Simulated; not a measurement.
Geometry relaxation of Ni12Si5 (part 1 of 3)

- system: Ni12Si5 (P1, 17 atoms in the cell)
- method: DFT r2SCAN, scalar-relativistic, plane waves, PAW

The structure was built on a prototype by a generator; it need not be a known phase. The run did not end well. It belongs to a series of runs on one base structure; here: 1 of 6 Si atoms taken out at random. Figures and captions count atoms from 1; the log counts them from 0 in places.

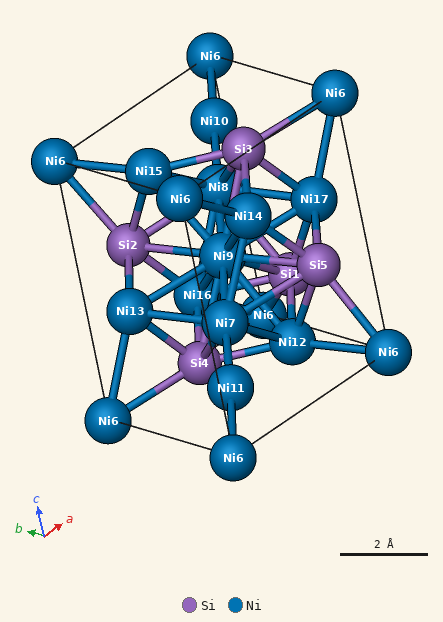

*The structure as given in the input (ball-and-stick view of the cell of the calculation, seen slightly off an axis; atoms are numbered from 1 in the order of the input). An atom can appear more than once, as a periodic image.*

Near neighbours in the periodic cell (some may lie outside the picture): Si has 11 Ni at 2.18 to 2.62 Å; Ni has 8 Ni at 2.41 to 2.62 Å and 5 Si at 2.51 to 2.62 Å; Ni has 6 Ni at 2.49 to 2.62 Å and 4 Si at 2.19 to 2.49 Å; Ni has 6 Ni at 2.51 to 2.58 Å and 5 Si at 2.18 to 2.50 Å.

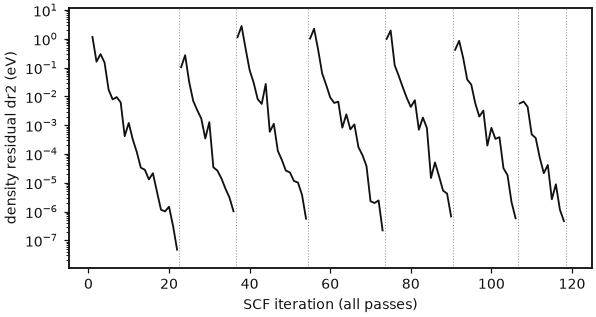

*Convergence of the self-consistent field: density residual dr2 against the SCF iteration. Dotted lines part the SCF passes that the log prints in full.*

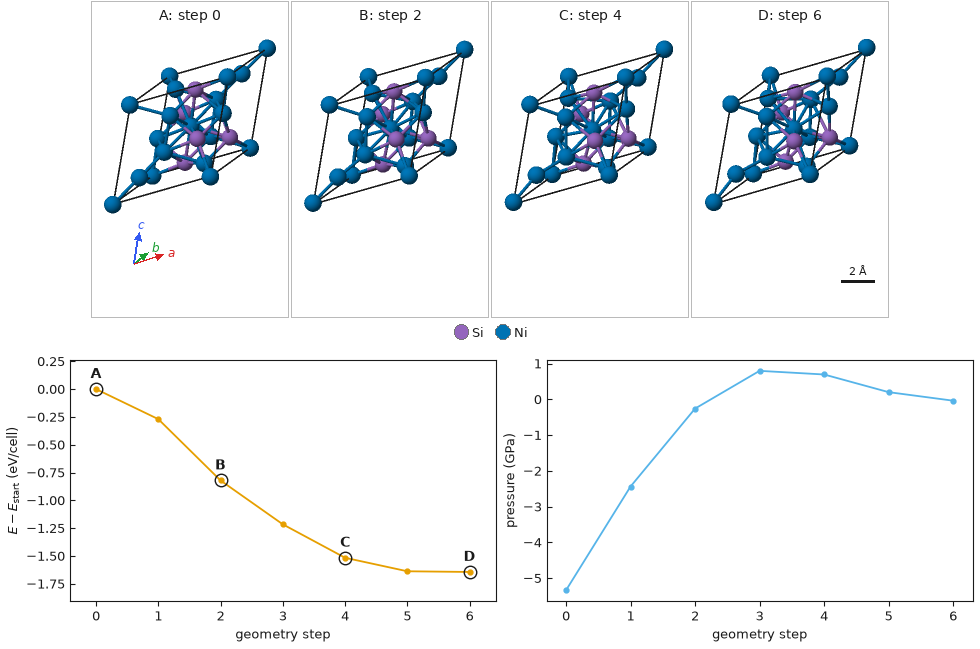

*Frames of the relaxation (ball-and-stick view of the cell of the calculation, seen slightly off an axis) above the curves, on which the letters mark them (the first geometry is step 0 here and step 1 in the log).*

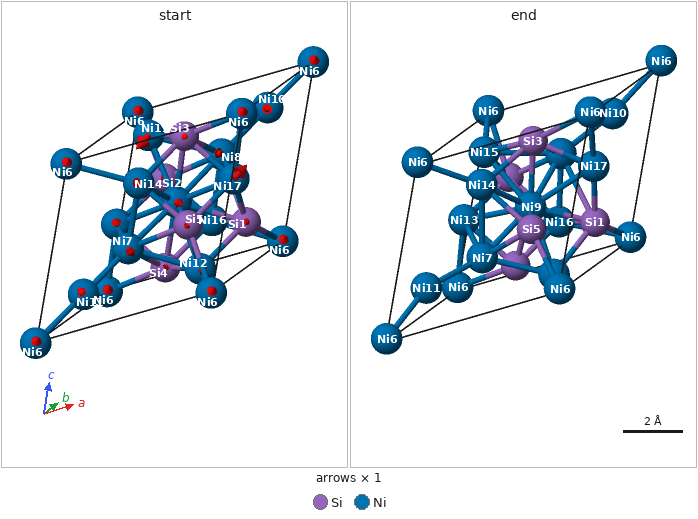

*Before (left) and after (right) the relaxation, at one scale (ball-and-stick view of the cell of the calculation, seen slightly off an axis). The red arrows give the displacements (without the part carried along by the change of the cell), at true length.*

The run was cut off at its time limit before the program reported convergence, but its last step already meets the force threshold: the largest component is 0.0061 eV/Å against 0.04 eV/Å. The pressure is within 0.04 GPa of its target. Ni17 moves most relative to the cell: 0.73 Å. Largest moves by element: Ni 0.73 Å, Si 0.17 Å. Cell: a = b = c 6.265 → 6.175 Å (−1.4 %), α 64.7° → 64.2°, β 64.7° → 64.2°, γ 64.7° → 64.2°. Volume −5.1 %. Distances before and after: Si5–Ni17 2.445 → 3.313 Å, Si4–Ni15 2.484 → 3.315 Å, Si2–Ni7 2.518 → 2.825 Å, Si1–Ni10 2.526 → 2.824 Å. Near contacts open: Si4–Ni15 (2.48 → 3.31 Å), Si5–Ni17 (2.44 → 3.31 Å). The space group (tolerance 0.01 Å) goes from P1 (No. 1) to R32 (No. 155). The energy falls by 1.644 eV per cell of the calculation in 6 geometry steps. Largest force component: 0.84 eV/Å at the start, 0.0061 eV/Å at the end. Pressure: −5.34 GPa at the start and −0.04 GPa at the end. (Atoms are counted from 1 in the order of the input.)

The input that produced these results follows, with the program's output.

### Input file
```yaml
crystal:
  lattice:
    - [1.9347728363, -3.3511248535, 4.9268109823]
    - [1.9347728363, 3.3511248535, 4.9268109823]
    - [-3.8695456725, 0.0, 4.9268109823]
  atoms:
    - { symbol: Si, position: [0.9142512196, 0.5790692196, 0.2476051831] }
    - { symbol: Si, position: [0.2579428247, 0.915488425, 0.578493334] }
    - { symbol: Si, position: [0.5799318754, 0.2502048733, 0.9150361864] }
    - { symbol: Si, position: [0.4135942783, 0.7492697248, 0.0846083554] }
    - { symbol: Si, position: [0.7558988502, 0.0804089652, 0.419550681] }
    - { symbol: Ni, position: [0.9949901502, 0.0003885853, 0.9962266929] }
    - { symbol: Ni, position: [0.3275403553, 0.3325168278, 0.3349846926] }
    - { symbol: Ni, position: [0.6653690672, 0.6650404048, 0.6714798447] }
    - { symbol: Ni, position: [0.5033736462, 0.4999877836, 0.4979482975] }
    - { symbol: Ni, position: [0.8310280548, 0.832909527, 0.8361410931] }
    - { symbol: Ni, position: [0.1709227423, 0.1637367373, 0.1715963963] }
    - { symbol: Ni, position: [0.7462441609, 0.4240226909, 0.0780396883] }
    - { symbol: Ni, position: [0.0784633671, 0.7486497041, 0.4195615527] }
    - { symbol: Ni, position: [0.4172953425, 0.0843054373, 0.7458466311] }
    - { symbol: Ni, position: [0.2397020526, 0.5861050527, 0.9175302963] }
    - { symbol: Ni, position: [0.5848117578, 0.9101650526, 0.2535132912] }
    - { symbol: Ni, position: [0.9196100029, 0.2513448768, 0.5810399157] }
  symmetry: { detect: false }
basis:
  ecutwfc: 500
kpoints:
  mp_grid: { grid: [3, 3, 3], shift: [0.0, 0.0, 0.0] }
hamiltonian:
  xc: r2scan
scf:
  occupations: { method: gaussian, width: 0.1 }
  lower_state_search: "off"
output:
  forces: true
  stress: true
  eigenvalues: true
relax:
  adjacent_minimum: "off"
  f_tol: 0.04
  max_steps: 50
  cell: { stress_tol: 0.3 }
```

Command:
```bash
dft run input.yaml --threads 4 --pin off --max-ram 9216MiB --backend cpu --events-out ev --progress --plain --runs-dir out
```

### The program's output
```
Engine: dft, x86_64-unknown-linux-gnu
Pseudopotentials: kind: paw
Pseudopotential: Si, paw, valence charge 4, recommended cutoff 500 eV (meta_gga), Si.paw
Pseudopotential: Ni, paw, valence charge 18, recommended cutoff 500 eV (meta_gga), Ni.paw
Functional definition: r2SCAN
  parameter k0 = 0.174
  parameter k1 = 0.065
  parameter a1 = 4.9479
  exchange = r2scan_x(k0 = k0, k1 = k1, a1 = a1)
  correlation = r2scan_c
Crystal: 17 atoms, lattice volume = 191.663 Å³
Basis set: ecut = 500 eV, 4859 PW (Γ), exchange–correlation on 192×192×192 points (64 copies of the dense FFT grid, shifted against one another)
Bands: 142, of which v1, the nominal top of the filled ones, is band 118 counted from 1 (117 counted from 0)
Symmetry: 1 space group operations
k-points: 14 of 27 (time reversal used)
Non-local potential: Si, projectors of the file, l = 0: 2, l = 1: 2, l = 2: 2
Non-local potential: Ni, projectors of the file, l = 0: 3, l = 1: 2, l = 2: 3, l = 3: 1
PAW form: soft (Blöchl's): semilocal exchange-correlation on the pseudo side does not see the compensation charge
PAW frozen core: Si, regenerated for the run's functional (the file was generated under x = pbe(κ = 0.804, μ = 0.2195149727645171), c = pbe(β = 0.06672455060314922))
PAW frozen core: Ni, regenerated for the run's functional (the file was generated under x = pbe(κ = 0.804, μ = 0.2195149727645171), c = pbe(β = 0.06672455060314922))
PAW one-centre angular grid: Si, 302 points (default); XC on 160 Gauss nodes
PAW one-centre angular grid: Ni, 590 points (default); XC on 160 Gauss nodes
Initial density: superposition of atomic densities (neutral atoms: chi_scale 0, normalization atom), corrected by the library's trained network
Initial wavefunctions: pseudopotential atomic-orbital guess
Functional: x = r2scan, c = r2scan; τ floored in thin density (d = 2e-4 eV/Å³)
SCF iter   1: F=-73344.337473 eV  HF=-73344.473373 eV  |F-HF|=1.36e-1  |Δ(HF+E_count)|=         —  Δρ=2.77e-2  dr2=1.17e0  dr2_τ=5.73e-1  ethr=1.77e-3  ⟨swp⟩=5.7  Hψ=7466  notcnv=0  defer=29
preconditioner: auto → Kerker (q_TF=auto, 2.825 Å⁻¹)  [metal: Δε(μ)=0.049 eV  Ē_g=7.572 eV  σ=0.100 eV  W_gap=0.27  n_scr=64 (ndim 8)  ℏωp=31.7 eV  f_vac=0.007  D(μ)=6.96/eV (n_scr^D=58)]
SCF iter   2: F=-73344.879343 eV  HF=-73345.128681 eV  |F-HF|=2.49e-1  |Δ(HF+E_count)|=   6.55e-1  Δρ=1.29e-2  dr2=1.62e-1  dr2_τ=7.71e-3  ethr=4.95e-4  ⟨swp⟩=3.0  Hψ=3530  notcnv=0  defer=227
SCF iter   3: F=-73344.836767 eV  HF=-73345.101122 eV  |F-HF|=2.64e-1  |Δ(HF+E_count)|=   2.76e-2  Δρ=1.38e-2  dr2=2.96e-1  dr2_τ=8.71e-4  ethr=6.88e-5  ⟨swp⟩=2.1  Hψ=3546  notcnv=0  defer=227
SCF iter   4: F=-73344.947467 eV  HF=-73345.086424 eV  |F-HF|=1.39e-1  |Δ(HF+E_count)|=   1.47e-2  Δρ=9.97e-3  dr2=1.51e-1  dr2_τ=5.44e-4  ethr=6.88e-5  ⟨swp⟩=2.0  Hψ=2621  notcnv=0  defer=227
SCF iter   5: F=-73345.057470 eV  HF=-73345.070776 eV  |F-HF|=1.33e-2  |Δ(HF+E_count)|=   1.56e-2  Δρ=3.29e-3  dr2=1.74e-2  dr2_τ=1.34e-4  ethr=6.39e-5  ⟨swp⟩=2.0  Hψ=2627  notcnv=0  defer=227
SCF iter   6: F=-73345.066162 eV  HF=-73345.070439 eV  |F-HF|=4.28e-3  |Δ(HF+E_count)|=   3.38e-4  Δρ=2.53e-3  dr2=7.94e-3  dr2_τ=3.55e-5  ethr=7.37e-6  ⟨swp⟩=2.0  Hψ=2445  notcnv=0  defer=227
SCF iter   7: F=-73345.063156 eV  HF=-73345.071741 eV  |F-HF|=8.59e-3  |Δ(HF+E_count)|=   1.30e-3  Δρ=2.50e-3  dr2=9.51e-3  dr2_τ=3.67e-5  ethr=3.36e-6  ⟨swp⟩=2.0  Hψ=3060  notcnv=0  defer=227
SCF iter   8: F=-73345.065976 eV  HF=-73345.071319 eV  |F-HF|=5.34e-3  |Δ(HF+E_count)|=   4.23e-4  Δρ=2.09e-3  dr2=6.26e-3  dr2_τ=1.97e-5  ethr=3.36e-6  ⟨swp⟩=2.0  Hψ=2358  notcnv=0  defer=227
SCF iter   9: F=-73345.070844 eV  HF=-73345.071019 eV  |F-HF|=1.75e-4  |Δ(HF+E_count)|=   2.99e-4  Δρ=4.74e-4  dr2=4.17e-4  dr2_τ=2.33e-6  ethr=2.65e-6  ⟨swp⟩=1.4  Hψ=2002  notcnv=0  defer=227
SCF iter  10: F=-73345.070057 eV  HF=-73345.071185 eV  |F-HF|=1.13e-3  |Δ(HF+E_count)|=   1.66e-4  Δρ=8.93e-4  dr2=1.20e-3  dr2_τ=3.88e-6  ethr=1.77e-7  ⟨swp⟩=2.0  Hψ=3471  notcnv=0  defer=227
SCF iter  11: F=-73345.070888 eV  HF=-73345.071141 eV  |F-HF|=2.53e-4  |Δ(HF+E_count)|=   4.41e-5  Δρ=4.64e-4  dr2=3.22e-4  dr2_τ=1.05e-6  ethr=1.77e-7  ⟨swp⟩=2.0  Hψ=3435  notcnv=0  defer=227
SCF iter  12: F=-73345.071012 eV  HF=-73345.071116 eV  |F-HF|=1.03e-4  |Δ(HF+E_count)|=   2.58e-5  Δρ=2.49e-4  dr2=1.17e-4  dr2_τ=3.80e-7  ethr=1.36e-7  ⟨swp⟩=2.0  Hψ=2561  notcnv=0  defer=227
SCF iter  13: F=-73345.071083 eV  HF=-73345.071104 eV  |F-HF|=2.15e-5  |Δ(HF+E_count)|=   1.13e-5  Δρ=1.15e-4  dr2=3.35e-5  dr2_τ=1.29e-7  ethr=4.94e-8  ⟨swp⟩=2.2  Hψ=2299  notcnv=0  defer=227
SCF iter  14: F=-73345.070938 eV  HF=-73345.070957 eV  |F-HF|=1.93e-5  |Δ(HF+E_count)|=   1.47e-4  Δρ=1.20e-4  dr2=2.83e-5  dr2_τ=1.03e-7  ethr=1.42e-8  ⟨swp⟩=2.2  Hψ=2224  notcnv=0  defer=227
SCF iter  15: F=-73345.070948 eV  HF=-73345.070956 eV  |F-HF|=7.93e-6  |Δ(HF+E_count)|=   1.06e-6  Δρ=8.70e-5  dr2=1.31e-5  dr2_τ=4.80e-8  ethr=1.20e-8  ⟨swp⟩=2.1  Hψ=2279  notcnv=0  defer=227
SCF iter  16: F=-73345.070939 eV  HF=-73345.070957 eV  |F-HF|=1.83e-5  |Δ(HF+E_count)|=   1.35e-6  Δρ=1.14e-4  dr2=2.15e-5  dr2_τ=6.72e-8  ethr=5.54e-9  ⟨swp⟩=2.0  Hψ=3109  notcnv=0  defer=227
SCF iter  17: F=-73345.070954 eV  HF=-73345.070957 eV  |F-HF|=3.67e-6  |Δ(HF+E_count)|=   3.09e-7  Δρ=5.39e-5  dr2=4.90e-6  dr2_τ=2.20e-8  ethr=5.54e-9  ⟨swp⟩=2.0  Hψ=2460  notcnv=0  defer=227
SCF iter  18: F=-73345.070957 eV  HF=-73345.070957 eV  |F-HF|=3.33e-7  |Δ(HF+E_count)|=   1.75e-7  Δρ=3.00e-5  dr2=1.16e-6  dr2_τ=1.11e-8  ethr=2.08e-9  ⟨swp⟩=1.0  Hψ=1761  notcnv=0  defer=227
SCF iter  19: F=-73345.070956 eV  HF=-73345.070957 eV  |F-HF|=7.58e-7  |Δ(HF+E_count)|=   2.34e-8  Δρ=2.44e-5  dr2=1.01e-6  dr2_τ=3.98e-9  ethr=4.93e-10  ⟨swp⟩=2.0  Hψ=2706  notcnv=0  defer=227
SCF iter  20: F=-73345.070956 eV  HF=-73345.070957 eV  |F-HF|=1.42e-6  |Δ(HF+E_count)|=   6.44e-8  Δρ=3.07e-5  dr2=1.47e-6  dr2_τ=4.92e-9  ethr=4.29e-10  ⟨swp⟩=2.0  Hψ=2603  notcnv=0  defer=227
SCF iter  21: F=-73345.070957 eV  HF=-73345.070957 eV  |F-HF|=2.66e-7  |Δ(HF+E_count)|=   6.57e-8  Δρ=1.29e-5  dr2=3.15e-7  dr2_τ=1.15e-9  ethr=4.29e-10  ⟨swp⟩=2.0  Hψ=2356  notcnv=0  defer=227
SCF iter  22: F=-73345.070957 eV  HF=-73345.070957 eV  |F-HF|=3.11e-8  |Δ(HF+E_count)|=   1.51e-8  Δρ=4.66e-6  dr2=4.73e-8  dr2_τ=2.05e-10  ethr=4.24e-11  ⟨swp⟩=10.4  Hψ=10943  notcnv=0
SCF 1 converged in 22 iterations: F = -73345.070957 eV  dr2 = 4.73e-8
  greatest PAW one-centre occupation: 1.001 electrons in one spin orbital (limit 2), on the Ni atom at site 12 (counted from 0), in its partial waves of l = 1
relax step   1: F+E_penalty+E_count = -73345.07095699 eV  Δ(F+E_penalty+E_count) = +0.000e0 eV  max|allowed force component| = 8.427e-1 eV/Å  Δτ_max = 0.0000 Å  P = -5.337 GPa  Ω = 191.663 Å³  (22 SCF iters, dr2 threshold 1.00e-7 eV, accepted)
Crystal: 17 atoms, lattice volume = 188.070 Å³
Basis set: ecut = 500 eV, 4781 PW (Γ), exchange–correlation on 192×192×192 points (64 copies of the dense FFT grid, shifted against one another)
Initial density: handed on by an earlier stage of this run
Initial wavefunctions: those handed on with the density
iter 1 solved again at ethr=4.46e-5 eV; its pass at ethr=3.10e-3 eV (dr2=1.05e-1 eV) is discarded
```

The r2SCAN cell relaxation behind this (17 atoms in its input) was stopped at its time limit after 6.3 min of wall time on 4 threads of Intel Xeon Platinum 8259CL (Skylake/Cascade Lake), with a peak memory of 1.6 GiB. The host was shared, and the program was a development build.
